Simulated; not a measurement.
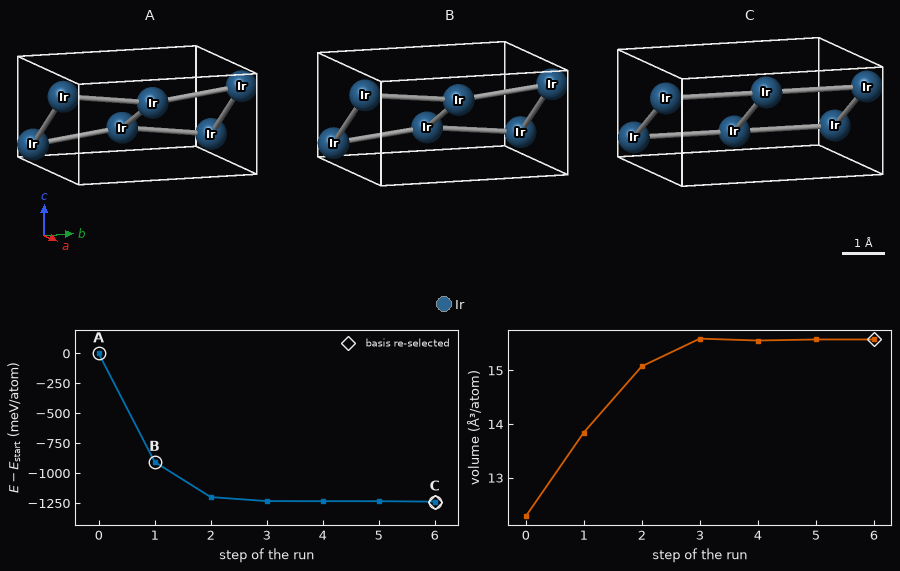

Frames of a relaxation of crystalline Ir (a generated structure, set up in Imma), marked on the history of the run. Style: ball-and-stick. Shown: the conventional cell (2 times the calculation's cell), slightly off an axis. Lengths and directions refer to the drawn axes.

These are results of DFT, PAW plane waves, r2SCAN, not measurements.

Input
```yaml
crystal:
  lattice:
    - [0.0, 0.0, 2.46501576]
    - [2.28956394, -2.17598082, 1.23250788]
    - [2.28956394, 2.17598082, -1.23250788]
  atoms:
    - { symbol: Ir, position: [0.443, 0.75, 0.25] }
    - { symbol: Ir, position: [0.557, 0.25, 0.75] }
  symmetry: { tolerance: 0.0003 }
kpoints:
  mp_grid: { grid: [8, 8, 8], shift: [0, 0, 0] }
magnetization:
  spin_polarized: false
scf:
  occupations: { method: fermi_dirac }
hamiltonian:
  pseudopotentials: { kind: paw }
  xc: r2scan
basis:
  ecutwfc: 500
output:
  forces: true
  stress: true
  eigenvalues: true
relax:
  max_steps: 40
  cell: {}
```

Launched with:
```bash
dft run input.yaml --threads 1 --pin off --max-ram 2560MiB --backend cpu --events-out ev --progress --plain --runs-dir out
```

Question: What happens along the run?

Answer: The energy falls by 1237 meV per atom in 5 accepted moves (6 points after the start). Largest force component: 1.3 eV/Å at the start, 0.00014 eV/Å at the end. Pressure: 135.49 GPa at the start and 0.00 GPa at the end. At 1 point the geometry stayed and the basis and grid were re-selected for the new cell (energy shift of 3.5 meV per atom at most each time). The largest moves relative to the cell, 0.15 Å, are those of Ir1 and Ir2. Ir1 goes along −c. The drawn cell changes as follows: a 4.352 → 4.584 Å (+5.3 %), b 4.579 → 5.164 Å (+12.8 %), c 2.465 → 2.632 Å (+6.8 %); the volume changes by +26.8 %. Some distances before and after: Ir1–Ir2 2.307 → 2.582 Å, Ir1–Ir2 (another image) 2.375 → 2.643 Å, Ir1–Ir1 2.465 → 2.632 Å, Ir1–Ir2 (another image) 2.651 → 2.643 Å. The space group (tolerance 0.01 Å) goes from Imma (No. 74) to Cmmm (No. 65). Cost: 33 s on 1 thread of Intel(R) Xeon(R) Platinum 8375C CPU @ 2.90GHz (Ice Lake) (shared host), peak memory 0.52 GiB. Energy changes below include the shifts from bases selected anew. From step 0 to 1: Ir atoms move most (0.02 Å), volume +12.7 %, energy −905 meV per atom. From step 1 to 6: Ir atoms move most (0.13 Å), volume +12.5 %, energy −331 meV per atom.
